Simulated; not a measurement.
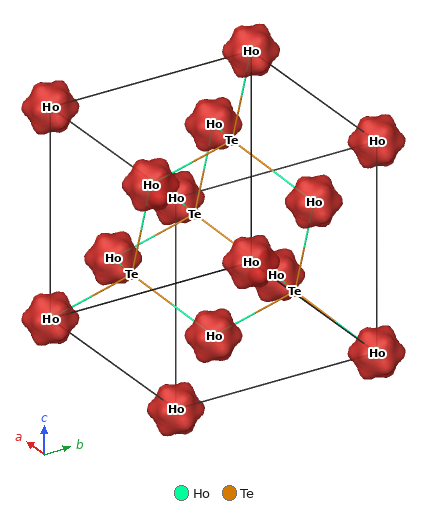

*HoTe. Isosurface of the spin density at +0.2 e/Å³ (red), seen at an oblique angle. Sticks mark near contacts.*

Space group F-43m; started from the zincblende prototype, which need not be the ambient phase; changed on purpose from its base cell (volume × 1.040); the SCF solution may not be the lowest one; Hubbard U of 6 eV on Ho f only; the program warned that the occupations lower the symmetry; spin-polarised.

These are results of DFT PBE+U, scalar-relativistic, plane waves, PAW, not measurements.

The density is the valence pseudo-density of a PAW calculation; it isn't the true density close to the nuclei.

```cif
data_structure
_symmetry_space_group_name_H-M 'P 1'
_symmetry_Int_Tables_number 1
_cell_length_a 7.3171
_cell_length_b 7.3171
_cell_length_c 7.3171
_cell_angle_alpha 90.000
_cell_angle_beta 90.000
_cell_angle_gamma 90.000
_cell_volume 391.75
loop_
_atom_site_label
_atom_site_type_symbol
_atom_site_fract_x
_atom_site_fract_y
_atom_site_fract_z
_atom_site_occupancy
Ho1 Ho 0.50000 0.50000 0.00000 1
Ho2 Ho 0.00000 0.50000 0.50000 1
Ho3 Ho 0.00000 0.00000 0.00000 1
Ho4 Ho 0.50000 0.00000 0.50000 1
Te1 Te 0.25000 0.75000 0.25000 1
Te2 Te 0.75000 0.75000 0.75000 1
Te3 Te 0.75000 0.25000 0.25000 1
Te4 Te 0.25000 0.25000 0.75000 1
```

Describe the spin distribution.

Answer. The largest spin moments sit on Ho: +3.0 μB (×4) in one cell of 8 atoms: parallel main moments, as the calculation's own cell holds one site of this kind. The cell of the calculation (2 atoms) carries 3.0 μB of net spin moment.

Run time: the PBE+U single point behind this (2 atoms in its input) took 9.5 s on 2 threads of Arm Neoverse V2, with a peak memory of 0.42 GiB. Command: `dft run input.yaml --threads 2 --pin off --max-ram 2662MiB --backend cpu --events-out ev --progress --plain --runs-dir out`. The host was shared, so the time is rough. The program was a development build.
